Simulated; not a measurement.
O32Mg31: several calculations on one system

Part 1: Relaxation

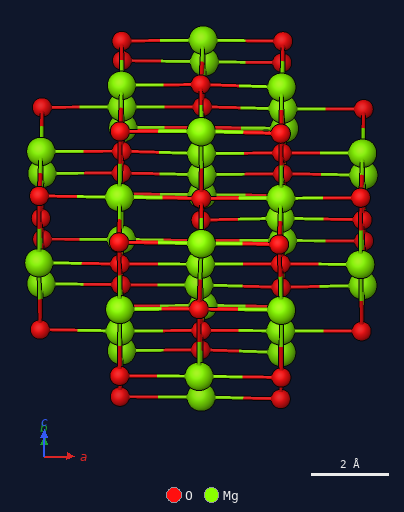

Starting structure of a defect cell of composition O32Mg31 (cell charge −2). A ball-and-stick model of the atoms within 5.8 Å of the atom that moves most (axes of the cell of the calculation), seen from a free direction.

The calculation used an electronic-structure code, DFT, PBEsol, PAW, plane waves.

Set-up: plane-wave cutoff 420 eV; k-point mesh 1 × 1 × 1; mesh shifted by (0.25, 0.25, 0.25); no spin polarisation; atoms relaxed in a fixed cell; force threshold 0.03 eV/Å; at most 80 steps.

```
CELL_PARAMETERS angstrom
8.42881 0.00000 0.00000
0.00000 8.42881 0.00000
0.00000 0.00000 8.42881
ATOMIC_POSITIONS crystal
O 0.24823 0.99944 0.00127
O 0.24562 0.99651 0.49724
O 0.25210 0.50160 0.99954
O 0.25133 0.49960 0.49993
O 0.75239 0.00009 0.00096
O 0.74736 0.00102 0.50205
O 0.74821 0.50178 0.00531
O 0.74867 0.50241 0.49373
O 0.99960 0.24827 0.99560
O 0.99964 0.25174 0.50200
O 0.00174 0.75034 0.99953
O 0.00069 0.75031 0.50052
O 0.49955 0.25143 0.99864
O 0.49946 0.25202 0.49811
O 0.50028 0.74780 0.99909
O 0.49953 0.75078 0.49954
O 0.00373 0.99790 0.24817
O 0.99653 0.00113 0.74710
O 0.99825 0.49782 0.24502
O 0.00093 0.49917 0.75087
O 0.50069 0.99870 0.25046
O 0.49904 0.00012 0.75259
O 0.50041 0.49926 0.25042
O 0.50259 0.50613 0.74946
O 0.25093 0.25121 0.25031
O 0.24835 0.25245 0.75295
O 0.25339 0.74716 0.25100
O 0.25248 0.75066 0.74530
O 0.75214 0.24943 0.25121
O 0.75248 0.24839 0.74892
O 0.74751 0.75246 0.24492
O 0.75093 0.74960 0.75154
Mg 0.99920 0.99638 0.00223
Mg 0.00362 0.00084 0.49932
Mg 0.00007 0.49702 0.99999
Mg 0.99544 0.49913 0.50465
Mg 0.49576 0.00503 0.99975
Mg 0.50156 0.00339 0.49757
Mg 0.50237 0.49838 0.00289
Mg 0.24459 0.24975 0.99979
Mg 0.24772 0.25029 0.50275
Mg 0.25051 0.74677 0.00158
Mg 0.25254 0.74745 0.49856
Mg 0.75214 0.25038 0.99982
Mg 0.75020 0.24593 0.50320
Mg 0.75336 0.75304 0.00071
Mg 0.74950 0.74686 0.49712
Mg 0.25057 0.00040 0.25126
Mg 0.24596 0.99785 0.74833
Mg 0.25214 0.50282 0.25068
Mg 0.25140 0.49947 0.75139
Mg 0.74819 0.99792 0.25069
Mg 0.75511 0.00287 0.74735
Mg 0.74290 0.49801 0.25282
Mg 0.75034 0.50022 0.74580
Mg 0.99923 0.25411 0.24829
Mg 0.99991 0.24849 0.75130
Mg 0.00080 0.75374 0.24588
Mg 0.00134 0.74898 0.74559
Mg 0.49980 0.25146 0.24588
Mg 0.49818 0.25027 0.75084
Mg 0.49931 0.75208 0.24832
Mg 0.50125 0.75078 0.74877
```

Question: Where does the relaxation end?

Answer: The atom that moves furthest is O8 (0.15 Å roughly along [3 0 1]). By element the largest moves are O 0.15 Å, Mg 0.11 Å. The cell doesn't change. Near-neighbour distances that change, for instance: O4–Mg36 2.157 → 1.980 Å, O24–Mg39 2.137 → 1.980 Å, O16–Mg38 2.129 → 1.980 Å, O14–Mg38 2.096 → 1.980 Å. Bond angles that change, for instance: O8–Mg45–O14 88.2° → 100.3°, O14–Mg60–O23 88.8° → 100.3°, O16–Mg63–O24 90.2° → 100.3°. After 3 geometry steps the energy has fallen by 2.195 eV per cell of the calculation. The largest force component goes from 2.3 to 0.023 eV/Å. Cost: 4.2 s on 1 × NVIDIA GB300 with 8 threads of Arm Neoverse-V2, peak memory 1.8 GiB.

The end point in the same view:

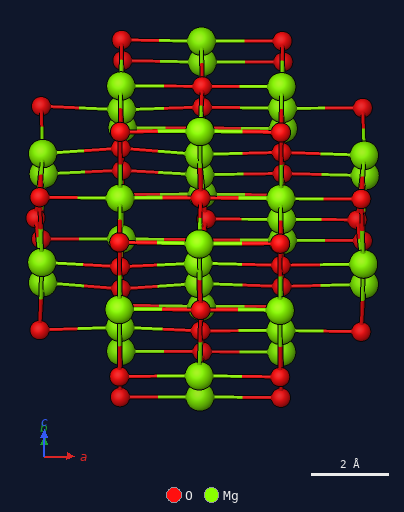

Limits of the set-up: the periodic images lie only 8.4 Å apart, so the values are limited by the cell's size; the cell is charged, on a uniform background, and energies carry no finite-size correction.

Part 2: Relaxation

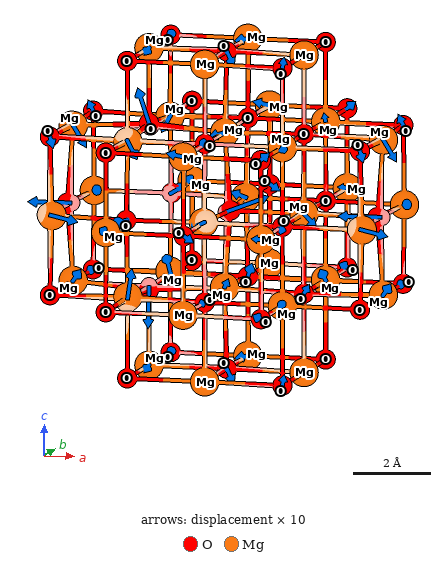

A relaxation of a defect cell of composition O$_{32}$Mg$_{31}$. The starting structure is drawn faded, the final one solid; blue arrows show the displacements, 10 times their true length.

A ball-and-stick model of the atoms within 5.8 Å of the atom that moves most (axes of the cell of the calculation), seen slightly off an axis.

Level of theory: DFT, PBEsol, PAW, plane waves. Settings: plane-wave cutoff 420 eV; k-point mesh 1 × 1 × 1; mesh shifted by (0.25, 0.25, 0.25); no spin polarisation; atoms relaxed in a fixed cell; force threshold 0.03 eV/Å; at most 80 steps.

What happened in the run?

Answer. An O atom moves most: 0.13 Å roughly along [2 0 1]. Largest moves by element: O 0.13 Å, Mg 0.11 Å. The lattice vectors keep their values. Among the contacts that change: Mg–O 2.157 → 1.996 Å, Mg–O 2.137 → 1.996 Å, Mg–O 2.096 → 1.996 Å, Mg–O 2.157 → 2.063 Å. Bond angles that change, for instance: O–Mg–O 88.2° → 99.1°, O–Mg–O 88.8° → 98.9°, O–Mg–O 90.2° → 98.9°. Over 4 geometry steps the energy falls by 1.259 eV per cell of the calculation. Largest force component: 1.4 eV/Å at the start, 0.0073 eV/Å at the end.

Limits of the set-up: the periodic images lie only 8.4 Å apart, so the values are limited by the cell's size.

Part 3: Defect

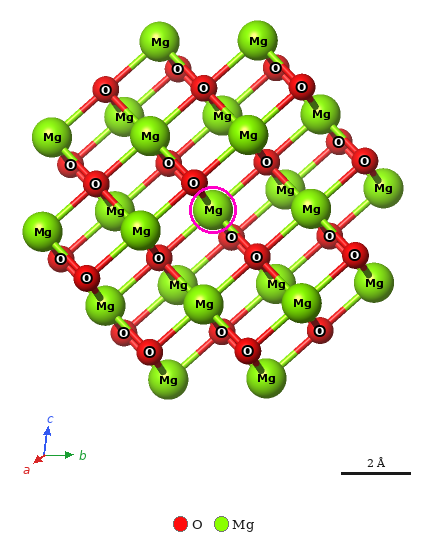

Perfect MgO. Style: ball-and-stick. Shown: the atoms within 5.4 Å of one point, in a slice 5.0 Å thick across the line of sight, slightly off an axis.

Method: DFT, PBEsol, PAW, plane waves. Settings: plane-wave cutoff 420 eV; k-point mesh 1 × 1 × 1; mesh shifted by (0.25, 0.25, 0.25); no spin polarisation. Fermi-Dirac smearing of 0.01 eV. A uniform background neutralises the charged cell. The axes drawn are those of the host's conventional cell.

A magnesium atom is taken out (a vacancy) at the ringed place, in charge state −2. The supercell has 64 sites, and the atoms are relaxed at the host's cell.

**How do the neighbours respond?**

Around the empty Mg site the host had 6 O at 2.11 Å; after relaxation the nearest atoms are 6 O at 2.23 to 2.24 Å. Of the host's atoms, an oxygen atom moves furthest from its site, by 0.13 Å.

The relaxed defect, seen from the same direction:

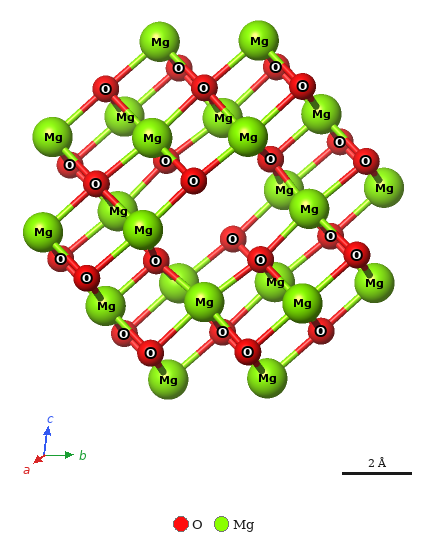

Limits of the set-up: the periodic images lie only 8.4 Å apart, so the values are limited by the cell's size; the cell is charged, on a uniform background, and energies carry no finite-size correction.

Part 4: Defect

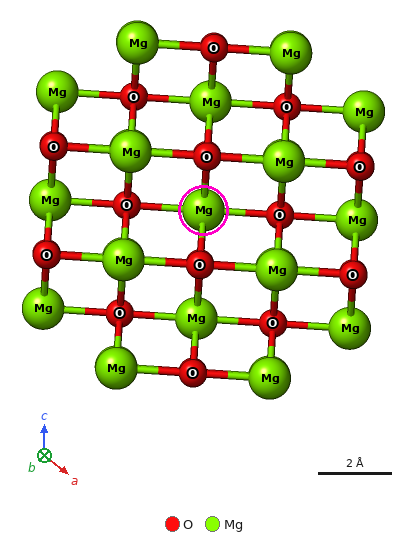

Perfect MgO. A ball-and-stick model of the atoms within 5.4 Å of one point, in a slice 3.4 Å thick across the line of sight, seen along the b axis.

All numbers below come from an electronic-structure code, DFT, PBEsol, PAW, plane waves. Set-up: plane-wave cutoff 420 eV; k-point mesh 1 × 1 × 1; mesh shifted by (0.25, 0.25, 0.25); no spin polarisation. Fermi-Dirac smearing of 0.01 eV. The axes drawn are those of the host's conventional cell.

A magnesium atom is taken out (a vacancy) at the ringed place, in charge state 0. The supercell has 64 sites, and the atoms are relaxed at the host's cell.

**How do the neighbours respond?**

Around the empty Mg site the host had 6 O at 2.11 Å; after relaxation the nearest atoms are 6 O at 2.22 Å. Of the host's atoms, an oxygen atom moves furthest from its site, by 0.11 Å.

The relaxed defect, seen from the same direction:

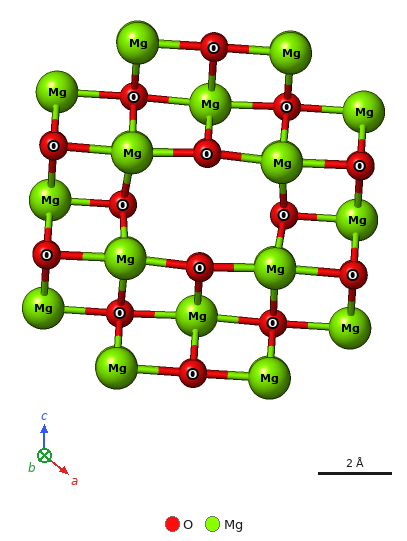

Limits of the set-up: the periodic images lie only 8.4 Å apart, so the values are limited by the cell's size.
